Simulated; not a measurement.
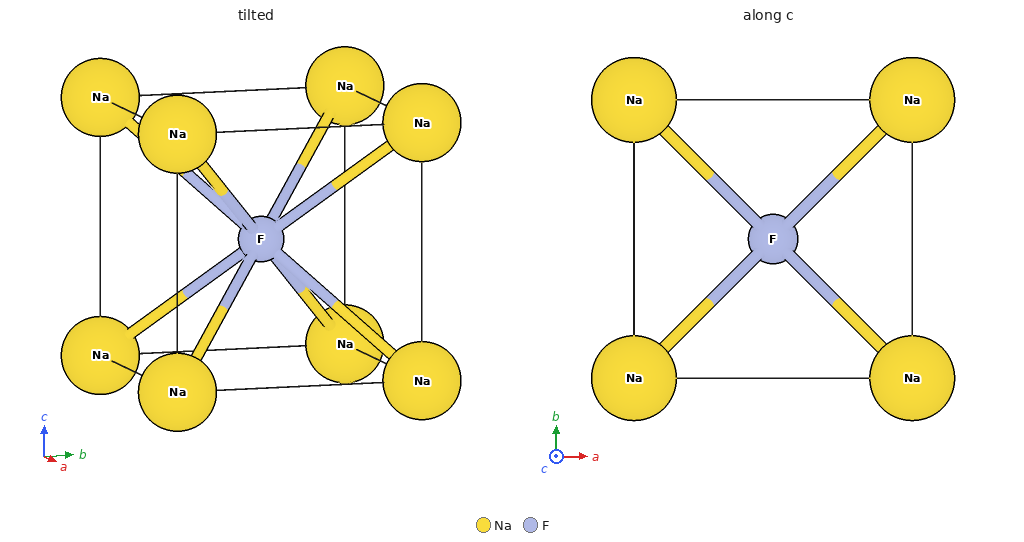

The crystal in a ball-and-stick representation, seen slightly off an axis and along the c axis. The parallelepiped is the unit cell.

NaF, a = 2.746 Å, b = 2.746 Å, c = 2.796 Å, α = 90.00°, β = 90.00°, γ = 90.00°. Strictly the space group is P4/mmm (No. 123, within 0.01 Å). It is a distorted form of a primitive cubic structure, space group Pm-3m (No. 221) within 0.25 Å: caesium chloride (CsCl, B2) type. Starting structure: a structure type filled with these elements by a generator (whether the compound takes this form wasn't checked). The cell was then strained or its atoms displaced on purpose. It was run through an electronic-structure code as a DFT input.

This one geometry was computed with an electronic-structure code (DFT, plane waves, PAW) at three levels of theory: HSE06, PBE and r2SCAN. It was relaxed with r2SCAN and then strained.

### Which level gives the highest pressure at this volume, and what does that say about its equilibrium volume?

Highest: PBE (6.9 GPa), which points to the largest equilibrium volume. Lowest, with the smallest volume: r2SCAN (2.2 GPa). Levels within 0.5 GPa of each other can't be told apart.

### How does the band gap change with the level of theory?

PBE: a gap of 6.32 eV, indirect; r2SCAN: a gap of 7.26 eV, indirect; HSE06: a gap of 8.54 eV, indirect.

### Collect the results in a table.

| level | cutoff (eV) | k-mesh of the run's cell | gap (eV) | pressure (GPa) |
| --- | --- | --- | --- | --- |
| HSE06 | 420 | 6×6×6 | 8.54 | 4.1 |
| PBE | 420 | 10×10×10 | 6.32 | 6.9 |
| r2SCAN | 500 | 10×10×10 | 7.26 | 2.2 |

Gaps are taken on the k-mesh or band path of each run.

Wall-clock times with 2 atoms in the input: PBE single point, 3 s; r2SCAN single point, 7.4 s; HSE06 single point, 54 s. They ran on 4 threads (processor not recorded). Launch command: `dft run input.yaml --threads 4 --pin off --max-ram 3686MiB --backend cpu --events-out ev --progress --plain --runs-dir out`. The times give a sense of scale, and aren't a controlled comparison. The program was a development build.
